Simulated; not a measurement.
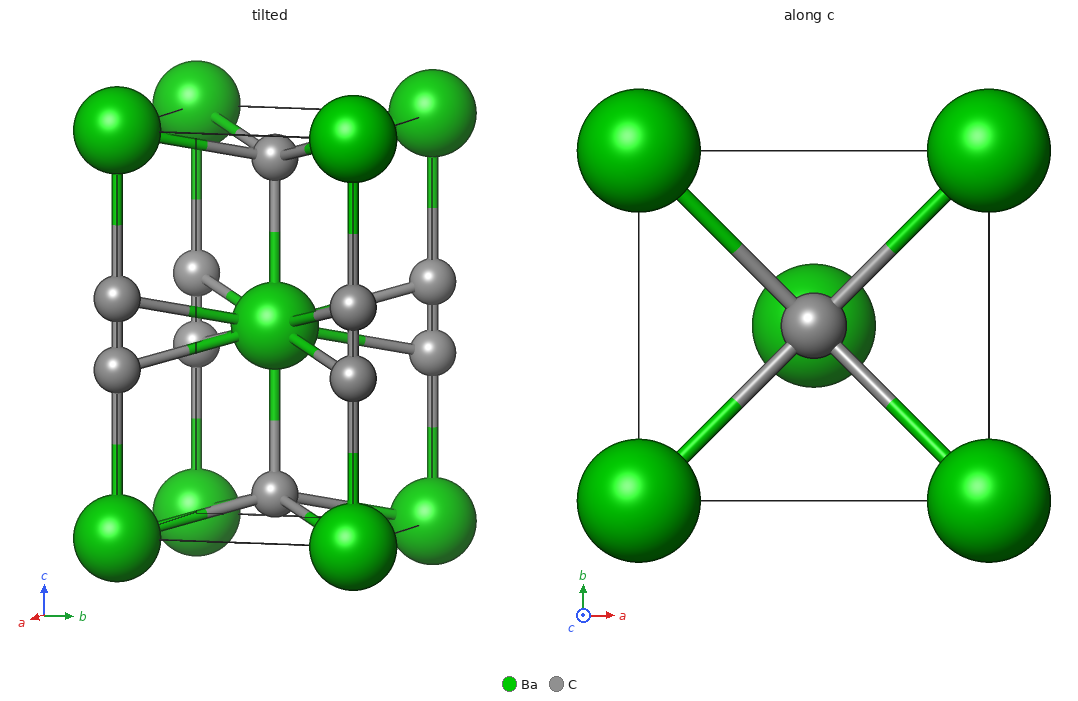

Crystal structure, ball-and-stick style, seen slightly off an axis and along the c axis. The box is the conventional unit cell; atoms on or close to its faces, edges and corners are drawn wherever they repeat.

BaC$_{2}$, space group I4/mmm (No. 139), a = 4.392 Å, b = 4.392 Å, c = 7.236 Å, α = 90.00°, β = 90.00°, γ = 90.00°. The structure was taken from a structure type filled with these elements by a generator (whether the compound takes this form wasn't checked). Earlier steps of the study may have refined or changed the cell and positions. It was run through an electronic-structure code as a DFT input.

This one geometry was computed with an electronic-structure code (DFT, plane waves, PAW) at six levels of theory: PBEsol, PBE, r2SCAN, LDA, HSE06 and PBE with spin-orbit coupling.

Question: Which level gives the highest pressure at this volume, and what does that say about its equilibrium volume?

Answer: Highest: PBE (0.0 GPa) and PBE with spin-orbit coupling (0.0 GPa), which points to the largest equilibrium volume. Lowest, with the smallest volume: LDA (-3.7 GPa). Levels within 0.5 GPa of each other can't be told apart.

Question: How does the band gap change with the level of theory?

Answer: LDA: a gap of 1.46 eV on the k-mesh; PBEsol: a gap of 1.52 eV on the k-mesh; PBE: a gap of 1.63 eV, indirect; PBE with spin-orbit coupling: a gap of 1.63 eV on the k-mesh; r2SCAN: a gap of 1.93 eV on the k-mesh; HSE06: a gap of 2.87 eV on the k-mesh.

Question: Collect the results in a table.

Answer:
| level | cutoff (eV) | k-mesh of the run's cell | gap (eV) | pressure (GPa) |
| --- | --- | --- | --- | --- |
| PBEsol | 420 | 12×12×12 | 1.52 | -1.8 |
| PBE | 420 | 12×12×12 | 1.63 | 0.0 |
| r2SCAN | 500 | 12×12×12 | 1.93 | -0.7 |
| LDA | 420 | 12×12×12 | 1.46 | -3.7 |
| HSE06 | 420 | 6×6×6 | 2.87 | -1.1 |
| PBE with spin-orbit coupling | 420 | 12×12×12 | 1.63 | 0.0 |

Gaps are taken on the k-mesh or band path of each run.

Wall-clock times with 3 atoms in the input: LDA single point, 7.3 s; PBEsol single point, 7.3 s; r2SCAN single point, 17 s; PBE single point, 40 s; PBE single point with spin-orbit coupling, 51 s; HSE06 single point, 58 s. They ran on 2 threads of Arm Neoverse V1. Launch command: `dft run input.yaml --threads 2 --pin off --max-ram 2662MiB --backend cpu --events-out ev --progress --plain --runs-dir out`. Each time covers all that its run computed. The hosts were shared with other jobs. The program was a development build.
